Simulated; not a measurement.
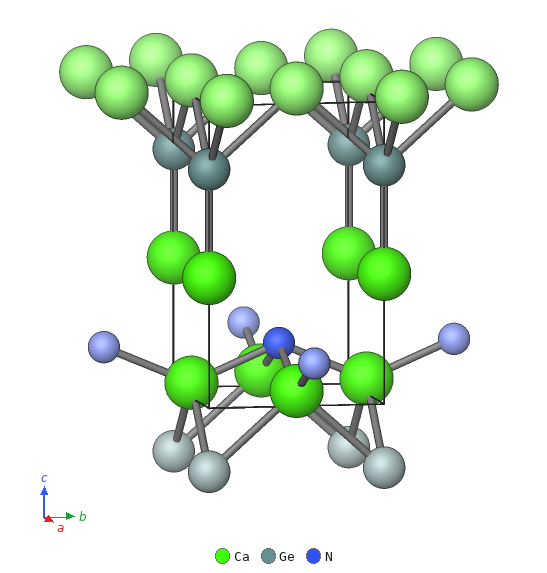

Crystal structure, ball-and-stick style, seen slightly off an axis. The parallelepiped is the conventional unit cell. Atoms just outside the outline that bond to atoms inside are added, in fainter colours. Cell: a = 4.47 Å, b = 4.47 Å, c = 7.62 Å, α = 90.00°, β = 90.00°, γ = 90.00°.

Starting structure: a random cell made by a generator, so it need not be a real form of the compound. Earlier steps of the study may have refined or changed the cell and positions. It went into a calculation with the program.

Question: Characterise what is shown.

Answer: The stoichiometry is Ca$_{3}$GeN. It belongs to space group P4mm (No. 99) and has a primitive tetragonal lattice. The cell comprises 1 formula unit: 3 Ca, 1 Ge, 1 N. Around each Ge lie five Ca at about 2.7 to 3.0 Å. The coordination shell of N holds four Ca at about 2.4 Å. Ca takes two kinds of site: 1a with one Ge at about 2.7 Å; 2c with two Ge and two N (about 3.0 Å to Ge, 2.4 Å to N). The bonds build Ca3GeN layers parallel to (001).

All computed values are from the program, DFT PBE, scalar-relativistic, plane waves, PAW. Settings: a 420 eV plane-wave basis, an 8×8×6 grid in reciprocal space, Gaussian smearing of 0.1 eV, no spin polarisation.

Question: What is the band gap, if any?

Answer: A metal: bands cross the Fermi level.

Question: What net charge does each kind of atom have (Bader)?

Answer: Ca +1.21 e; Ge -1.63 e; N -2.00 e.

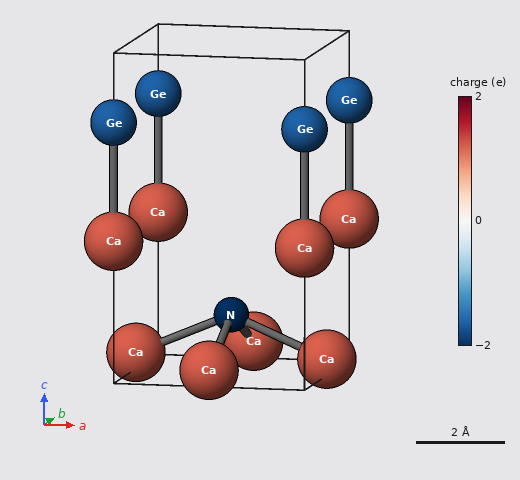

The atoms coloured by those charges. The run's cell of 5 atoms is drawn.

Question: Is this an equilibrium geometry for the method given?

Answer: Yes. The largest force is 0.01 eV/Å. The pressure is 0.0 GPa, close to zero.

Time and hardware: the PBE single point behind this (5 atoms in its input) needed 71 s on one thread of AMD EPYC 9R45 (Zen 5), with a peak memory of 0.72 GiB. Command: `dft run input.yaml --threads 1 --pin off --max-ram 2560MiB --backend cpu --events-out ev --progress --plain --runs-dir out`. The host was shared with other jobs. The program was a development build.
